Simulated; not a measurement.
Run report: Co$_{8}$O$_{7}$, density-of-states calculation (part 2 of 2)

Continued. System: Co$_{8}$O$_{7}$ (15 atoms in the cell). Method: DFT PBE, scalar-relativistic, plane waves, PAW, spin-polarised; cutoff 420 eV, 5×5×6 k-mesh, Gaussian smearing of 0.1 eV, collinear spins. The structure was built on a prototype by a generator; it need not be a known phase. It belongs to a series of runs on one base structure; here: 1 of 8 O atoms taken out at random, relaxed in part.

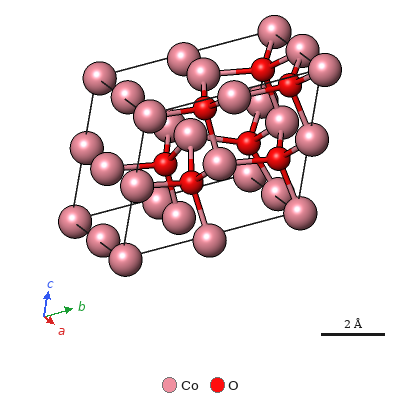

Figure 1. The structure (ball-and-stick view of the reduced cell, seen slightly off an axis). An atom can appear more than once, as a periodic image.

Output, continued
```
--- Per-component energies (eV) ---
  E_band       = -2735.268057
  E_kinetic    = 4797.286387
  E_local      = -29439.438872  (includes V_loc(G=0)·N_el)
  E_nonlocal   = 4020.820579
  E_hartree    = 12161.026645
  E_xc         = -1764.803032
  E_vxc        = -2269.068373  (∫ρ·V_xc dr)
  E_paw        = -13237.365836  (= ΣΔE_a)
  E_vpaw       = -4166.933377  (= ΣTr[D̂ρ^β])
  E_aug_tail   = 0.017486  (compensation charges beyond the density's cutoff)
  E_ewald      = -21509.995221
  E_smearing   = -0.057318  (= −TS)
  E_closure    = -0.000000  (closes the sum)
  Σ components = -44972.509181   (vs F -44972.509181, Δ=0.00e0)
--- Forces (eV/Å), atoms counted from 1 ---
  atom   1  Co     0.02582269     0.08922550    -0.01359749
  atom   2  Co     0.02353630    -0.01538798     0.02515093
  atom   3  Co    -0.10963486    -0.05358620    -0.03011902
  atom   4  Co     0.08275137    -0.02126917    -0.04304571
  atom   5  Co     0.03784828     0.08602387    -0.02188838
  atom   6  Co    -0.01971863     0.05439854    -0.11386956
  atom   7  Co    -0.08485771    -0.03806691    -0.03585258
  atom   8  Co     0.14638686    -0.06591665    -0.04289701
  atom   9  O     -0.01613665     0.07599883     0.06081353
  atom  10  O     -0.00556069    -0.01251513     0.06323786
  atom  11  O     -0.07650409    -0.03269176     0.05185368
  atom  12  O      0.04607902    -0.01917918     0.05038093
  atom  13  O     -0.02628806    -0.06172171     0.01629975
  atom  14  O      0.01312796     0.01682711     0.01723411
  atom  15  O     -0.03686384    -0.00201624     0.01614345
  max |Σ_I F_I| component: 1.56e-4 eV/Å
--- Stress (GPa, compression-positive) ---
       -0.957017       0.122822      -0.031002
        0.122822      -0.880832       0.027725
       -0.030997       0.027724      -0.351479
  P = ⅓ Tr σ = -0.7298 GPa (-7.298 kbar)
--- Band table (eV; the first three rows and the last of 152) ---
  k-point 0 ↑: bands = ["-84.1365", "-83.8873", "-83.8450", "-83.8346", "-81.7453", "-81.7428", "-81.7413", "-81.5652", "-47.5153", "-47.3969", "-47.3452", "-47.3258", "-47.3135", "-47.3072", "-47.1704", "-47.0641", "-47.0484", "-46.9978", "-46.9744", "-46.9502", "-45.2330", "-45.2263", "-45.1783", "-45.1114", "-45.0531", "-45.0354", "-44.9917", "-44.9781", "-44.9552", "-44.9168", "-44.8876", "-44.8734", "-7.8345", "-7.1851", "-7.1621", "-7.0994", "-6.9098", "-6.8726", "-6.6720", "5.0907", "5.1156", "5.1656", "5.2029", "5.3437", "5.4326", "5.5022", "6.5131", "6.5973", "6.6701", "6.7679", "6.8022", "6.8721", "6.9932", "7.1056", "7.1570", "7.2136", "7.2704", "7.3576", "7.3840", "7.4126", "8.7163", "9.5811", "9.6469", "9.8833", "10.1617", "10.2335", "10.3266", "10.3508", "10.4109", "10.4479", "10.4887", "10.5202", "10.6487", "10.7177", "10.7540", "10.8067", "11.0500", "11.1814", "11.3003", "11.4555", "11.6994", "11.7595", "11.8361", "11.8933", "11.9627", "11.9755", "12.1481", "12.1708", "12.3075", "12.5119", "12.7095", "12.8782", "13.0098", "13.2511", "13.3643", "13.5427", "13.7177", "13.7399", "13.9207", "14.2737", "14.3417", "15.7236", "18.2828", "18.3437", "18.3968", "18.5922"]
  k-point 1 ↑: bands = ["-84.1365", "-83.8873", "-83.8450", "-83.8346", "-81.7453", "-81.7428", "-81.7413", "-81.5652", "-47.5152", "-47.3969", "-47.3452", "-47.3257", "-47.3135", "-47.3071", "-47.1703", "-47.0641", "-47.0483", "-46.9980", "-46.9743", "-46.9503", "-45.2330", "-45.2263", "-45.1783", "-45.1113", "-45.0526", "-45.0358", "-44.9908", "-44.9786", "-44.9557", "-44.9168", "-44.8877", "-44.8735", "-7.7895", "-7.2135", "-7.1476", "-7.0971", "-6.9270", "-6.8901", "-6.6801", "5.1591", "5.1794", "5.2374", "5.2799", "5.3114", "5.4818", "5.5496", "6.4576", "6.5648", "6.6320", "6.6811", "6.8034", "6.8861", "6.9751", "7.0503", "7.1322", "7.1630", "7.2440", "7.2903", "7.3737", "7.4060", "8.7582", "9.5654", "9.6373", "9.8739", "10.0978", "10.2335", "10.2886", "10.3241", "10.4398", "10.4730", "10.4937", "10.5381", "10.6215", "10.7146", "10.7849", "10.8554", "11.0366", "11.1469", "11.3353", "11.4834", "11.6807", "11.7376", "11.8174", "11.8274", "11.9631", "12.0315", "12.1021", "12.1657", "12.2910", "12.4879", "12.7797", "12.9497", "13.0323", "13.3286", "13.3738", "13.5508", "13.6896", "13.7582", "13.9098", "14.1832", "14.3130", "15.8176", "17.8623", "18.1207", "18.1662", "18.7019"]
  k-point 2 ↑: bands = ["-84.1365", "-83.8873", "-83.8450", "-83.8346", "-81.7453", "-81.7427", "-81.7414", "-81.5652", "-47.5152", "-47.3968", "-47.3451", "-47.3257", "-47.3136", "-47.3071", "-47.1700", "-47.0641", "-47.0480", "-46.9984", "-46.9742", "-46.9506", "-45.2330", "-45.2264", "-45.1783", "-45.1111", "-45.0514", "-45.0366", "-44.9888", "-44.9801", "-44.9565", "-44.9168", "-44.8878", "-44.8738", "-7.6679", "-7.3190", "-7.1089", "-7.0672", "-6.9700", "-6.9365", "-6.6942", "5.1374", "5.3367", "5.3757", "5.4335", "5.4935", "5.6160", "5.6843", "6.2922", "6.4169", "6.4957", "6.5759", "6.7898", "6.8314", "6.8980", "6.9639", "7.0436", "7.0743", "7.2107", "7.2484", "7.3054", "7.4297", "8.8182", "9.5174", "9.6182", "9.8561", "10.0163", "10.2234", "10.2679", "10.3484", "10.4294", "10.4490", "10.4658", "10.5723", "10.5999", "10.7278", "10.7719", "10.8764", "10.9785", "11.1367", "11.4127", "11.5237", "11.6145", "11.6869", "11.7870", "11.8153", "11.9784", "12.0336", "12.1361", "12.2098", "12.2679", "12.5673", "12.9188", "12.9711", "13.1172", "13.3880", "13.4964", "13.5733", "13.6326", "13.8228", "13.8716", "14.0270", "14.2387", "15.6573", "17.5221", "17.9272", "17.9399", "19.0826"]
  k-point 75 ↓: bands = ["-84.0908", "-84.0779", "-84.0166", "-83.5071", "-81.7264", "-81.6809", "-81.6597", "-81.6570", "-47.6700", "-47.6151", "-47.4277", "-47.3662", "-47.3244", "-47.3005", "-47.1598", "-47.1512", "-47.1152", "-46.8750", "-46.7774", "-46.7221", "-45.2179", "-45.1665", "-45.1546", "-45.1433", "-45.0457", "-44.9718", "-44.9340", "-44.9296", "-44.8958", "-44.8846", "-44.8786", "-44.8729", "-7.5471", "-7.4780", "-7.2011", "-7.0946", "-6.9628", "-6.9217", "-6.8028", "5.0533", "5.3815", "5.4426", "5.5544", "5.6880", "5.7524", "5.7930", "5.9403", "6.3404", "6.4176", "6.4496", "6.5513", "6.6272", "6.7439", "6.7905", "6.8845", "6.9246", "7.0005", "7.1019", "7.2545", "7.4373", "9.3547", "9.6325", "9.7421", "9.8502", "10.1770", "10.2040", "10.2555", "10.3058", "10.4132", "10.4566", "10.5461", "10.6134", "10.6682", "10.7505", "10.9761", "11.2882", "11.3013", "11.3761", "11.4406", "11.5309", "11.5753", "11.6005", "11.7247", "11.9222", "12.0538", "12.2254", "12.2772", "12.3727", "12.4028", "12.5965", "12.6462", "12.6611", "12.7682", "12.9526", "13.2832", "13.5542", "13.6060", "13.6867", "13.9076", "13.9506", "14.0121", "15.5049", "16.9854", "17.5904", "18.2227", "19.1162"]
--- Löwdin populations: 15 sites ---
  site symbol       q [e]    m [muB]
     0     Co     15.9879    -1.9227
     1     Co     16.2734    -1.6204
     2     Co     15.9887    -1.9111
     3     Co     15.9952    -1.8749
     4     Co     16.2382     1.8236
     5     Co     15.9906     1.9848
     6     Co     16.2408     1.8357
     7     Co     16.2587     1.8580
     8      O      6.7972    -0.1417
     9      O      6.8314    -0.1782
    10      O      6.7999    -0.1429
    11      O      6.8022    -0.1540
    12      O      6.8086     0.1206
    13      O      6.8073     0.1323
    14      O      6.8215     0.1738
  spilling = 0.007632 (of n_electrons = 178.000000)
```

File populations.tsv
```
# site	symbol	l	j	q_up	q_dn
# orbitals = lowdin
# n_electrons = 178.000000
# spilling = 0.007632
0	Co	0_3S	-	0.995865	0.995607
0	Co	0_4S	-	0.232632	0.242717
0	Co	1_3P	-	2.997940	2.998677
0	Co	2_3D	-	2.806161	4.718314
1	Co	0_3S	-	0.995817	0.995630
1	Co	0_4S	-	0.322079	0.330445
1	Co	1_3P	-	2.997930	2.998325
1	Co	2_3D	-	3.010704	4.622519
2	Co	0_3S	-	0.995858	0.995596
2	Co	0_4S	-	0.231951	0.242144
2	Co	1_3P	-	2.997936	2.998674
2	Co	2_3D	-	2.813051	4.713484
3	Co	0_3S	-	0.995876	0.995615
3	Co	0_4S	-	0.231666	0.245191
3	Co	1_3P	-	2.997988	2.998737
3	Co	2_3D	-	2.834576	4.695509
4	Co	0_3S	-	0.995605	0.995877
4	Co	0_4S	-	0.333330	0.324551
4	Co	1_3P	-	2.998490	2.998024
4	Co	2_3D	-	4.703490	2.888818
5	Co	0_3S	-	0.995578	0.995904
5	Co	0_4S	-	0.243910	0.236854
5	Co	1_3P	-	2.998878	2.998008
5	Co	2_3D	-	4.749362	2.772155
6	Co	0_3S	-	0.995634	0.995904
6	Co	0_4S	-	0.334991	0.325461
6	Co	1_3P	-	2.998506	2.998065
6	Co	2_3D	-	4.709160	2.883123
7	Co	0_3S	-	0.995517	0.995789
7	Co	0_4S	-	0.344025	0.331651
7	Co	1_3P	-	2.998465	2.998142
7	Co	2_3D	-	4.720359	2.874775
8	O	0_2S	-	0.903618	0.923056
8	O	1_2P	-	2.424110	2.546379
9	O	0_2S	-	0.900453	0.925142
9	O	1_2P	-	2.426125	2.579638
10	O	0_2S	-	0.904322	0.923492
10	O	1_2P	-	2.424148	2.547887
11	O	0_2S	-	0.903910	0.923928
11	O	1_2P	-	2.420186	2.554171
12	O	0_2S	-	0.923343	0.909640
12	O	1_2P	-	2.541227	2.434344
13	O	0_2S	-	0.922919	0.908594
13	O	1_2P	-	2.546877	2.428871
14	O	0_2S	-	0.924512	0.905611
14	O	1_2P	-	2.573128	2.418243
```

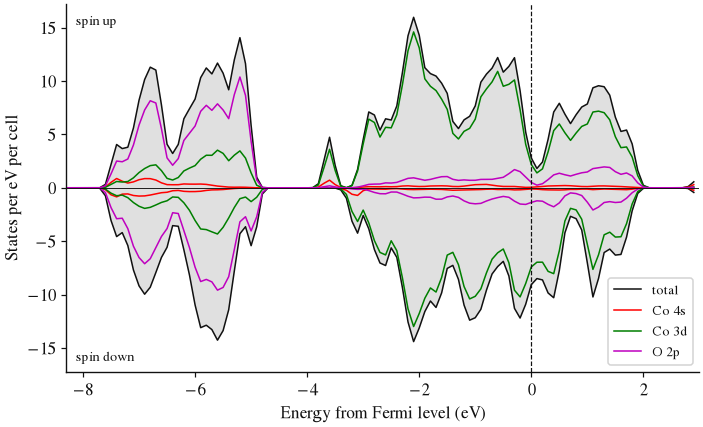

Figure 2. Density of states (projected on Löwdin-orthogonalised atomic shells), with energies from the Fermi level. There are states at the Fermi level: a metal at this level of theory.

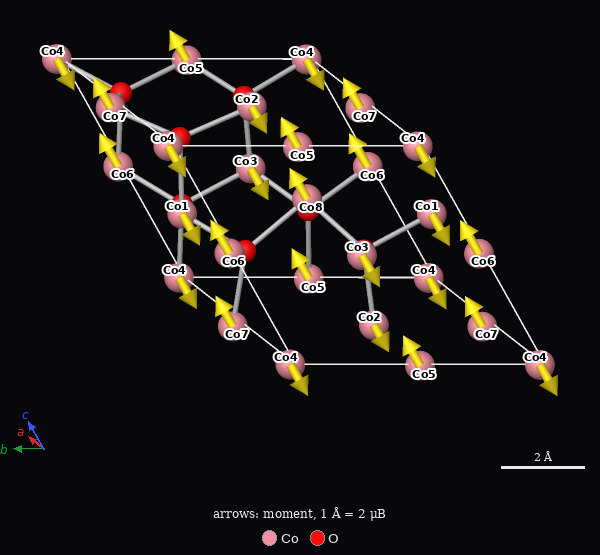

Figure 3. Magnetic moments of the sites as yellow arrows (ball-and-stick view of the reduced cell, seen at an oblique angle; atoms are numbered from 1 in the order of the input); small moments hardly show. The run is collinear, so the axis drawn is arbitrary. Site moments: Co6 (1.87 μB); Co1 (−1.79 μB); Co3 (−1.78 μB); Co4 (−1.75 μB); Co8 (1.74 μB); Co7 (1.71 μB); Co5 (1.70 μB), among others. They are counted near the atoms and needn't add up to the moment of the cell.

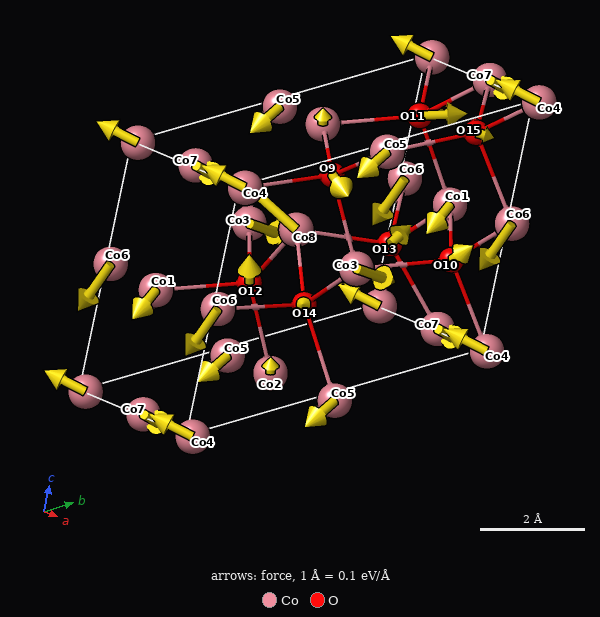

Figure 4. Forces on the atoms as yellow arrows (ball-and-stick view of the reduced cell, seen slightly off an axis; atoms are numbered from 1 in the order of the input). The largest act on Co8 (0.17 eV/Å); Co3, Co6 (0.13 eV/Å); Co7 (0.10 eV/Å); O9, O11 (0.10 eV/Å), among others. The geometry is not a stationary point of this energy.

The run was set up as follows.

Input file
```yaml
crystal:
  lattice:
    - [-3.076458, 1.788335, -4.912535]
    - [3.05185, 1.85202, -4.87394]
    - [-0.067456, -3.560315, -4.864179]
  atoms:
    - { symbol: Co, position: [0.5073987224, 0.0060337348, 0.5083470358], spin: -2.25 }
    - { symbol: Co, position: [0.0100520404, 0.5211042868, 0.524313622], spin: -2.25 }
    - { symbol: Co, position: [0.4999741886, 0.5092674563, 0.0035494069], spin: -2.25 }
    - { symbol: Co, position: [0.0088670571, 0.9828859728, 0.9822499222], spin: -2.25 }
    - { symbol: Co, position: [0.0231802022, 0.5063812052, 0.9578464936], spin: 2.25 }
    - { symbol: Co, position: [0.4967303622, 0.9855005057, 0.9911818846], spin: 2.25 }
    - { symbol: Co, position: [0.0230760579, 0.9569342449, 0.5073547371], spin: 2.25 }
    - { symbol: Co, position: [0.4307502042, 0.5336032402, 0.531124754], spin: 2.25 }
    - { symbol: O, position: [0.1158726103, 0.6076692271, 0.1449144628], spin: -0.15 }
    - { symbol: O, position: [0.6196950253, 0.1222921176, 0.1220716622], spin: -0.15 }
    - { symbol: O, position: [0.1212879262, 0.1419064521, 0.6066025613], spin: -0.15 }
    - { symbol: O, position: [0.6288388305, 0.6244704936, 0.6223214653], spin: -0.15 }
    - { symbol: O, position: [0.6347475901, 0.1485284068, 0.6153259284], spin: 0.15 }
    - { symbol: O, position: [0.6346267715, 0.6109506745, 0.1454121391], spin: 0.15 }
    - { symbol: O, position: [0.106923338, 0.1274828863, 0.1263678965], spin: 0.15 }
basis:
  ecutwfc: 420
kpoints:
  mp_grid: { grid: [5, 5, 6] }
hamiltonian:
  xc: pbe
scf:
  occupations: { method: gaussian, width: 0.1 }
  lower_state_search: "off"
  n_extra_bands: 17
output:
  forces: true
  stress: true
  eigenvalues: true
  populations: true
  dos:
    method: { smearing: { sigma: 0.1, scheme: gaussian } }
    projected: true
    de: 0.02
magnetization:
  spin_polarized: true
```

Run as:
```bash
dft run input.yaml --threads 4 --pin off --max-ram 9216MiB --backend cpu --events-out ev --progress --plain --runs-dir out
```

Summary

- outcome: converged
- space group (tolerance 0.01 Å): P1 (1)
- electrons treated: 178
- free energy: −44972.5092 eV
- Fermi energy: 12.473 eV
- gap on the k-point mesh: none (metallic)
- net moment of the cell: −0.06 μB
- integrated absolute moment: 16.25 μB
- pressure: −0.73 GPa
- largest force (length of the vector): 0.166 eV/Å
- hardware: 4 threads of Intel Xeon @ 2.50GHz (Skylake/Cascade Lake), 64 GiB of memory available, shared host
- wall time: 3.6 min (CPU time 14 min)
- peak memory: 2 GiB
